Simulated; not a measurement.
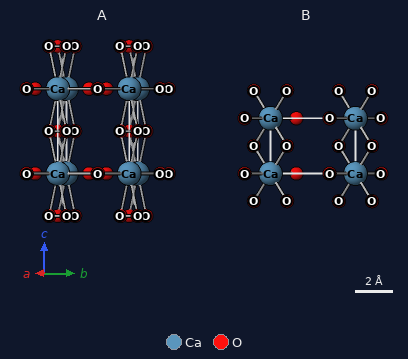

Two geometries of solid CaO4 (a generated structure, set up in Cmmm) (coarse preliminary run), drawn at one scale. One is the start of a relaxation, the other its converged end. Style: ball-and-stick. Shown: the cell of the calculation, along the a axis.

Method: DFT PBE, scalar-relativistic, plane waves, PAW. Settings: plane-wave cutoff 420 eV; k-point mesh 4 × 4 × 6; occupations gaussian; smearing width 0.1 eV; no spin polarisation; cell and atoms relaxed; force threshold 0.04 eV/Å; at most 70 steps.

Q: Which one is relaxed?

A: Structure A is the relaxed one. Over 27 accepted moves (33 points after the start) the energy falls by 11.708 eV per cell of the calculation. Largest force component: 4 eV/Å at the start, 0.014 eV/Å at the end. Pressure: 23.03 GPa at the start and 0.07 GPa at the end. The line search rejected the trial steps at points 4, 16 of the run, counted from 0. At 4 points the geometry stayed and the basis and grid were re-selected for the new cell (energy shift of 0.400 eV per cell of the calculation at most each time). The largest moves relative to the cell, 0.53 Å, are those of O atoms. Ca stays in place. The drawn cell changes as follows: a = b 4.625 → 3.907 Å (−15.5 %), c 3.006 → 4.614 Å (+53.5 %), γ 90.0° → 103.8°; the volume changes by +6.4 %. Some distances before and after: Ca–Ca 3.006 → 4.614 Å, O–O 2.551 → 1.334 Å, Ca–O 3.510 → 2.501 Å, Ca–O 1.971 → 2.402 Å. New near contacts form: Ca–O (3.51 → 2.50 Å), O–O (2.55 → 1.33 Å), O–O (2.55 → 1.34 Å). Bond angles that change, for instance: O–Ca–O 99.4° → 147.7°, Ca–O–Ca 99.4° → 147.7°. The space group stays Cmmm (No. 65).

Cost: the PBE cell relaxation behind this (5 atoms in its input) took 90 s (wall time) on one thread of Arm Neoverse V2, with a peak memory of 0.33 GiB. Launch command: `dft run input.yaml --threads 1 --pin off --max-ram 2048MiB --backend cpu --events-out ev --progress --plain --runs-dir out`. The host was shared, so the time is rough. The program was a development build.
